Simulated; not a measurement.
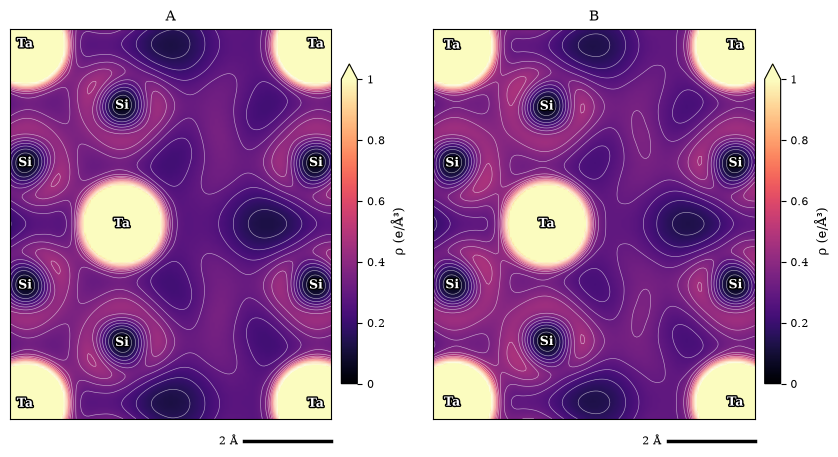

TaSi2. The valence pseudo-density of two cells that differ in size and shape, on the (110) plane of each (indices in the axes of the calculation cell), at one length scale and on one colour scale: A has 14.8 Å³ an atom and B 14.2.

All numbers below come from DFT, PBE, plane-wave PAW, default files, scalar-relativistic, frozen cores.

**What changes from the larger cell to the smaller?**

From the larger cell to the smaller, the shortest Ta–Si contact goes from 2.64 to 2.59 Å, and the density at its midpoint from 0.37 to 0.4 e/Å³; the pressure goes from −1.6 to 7 GPa.

Of two timed runs behind this, the shorter needed 17 s of wall time and the longer 19 s, on 4 threads of Intel Xeon Platinum 8259CL (Skylake/Cascade Lake). Shared hosts; development build.
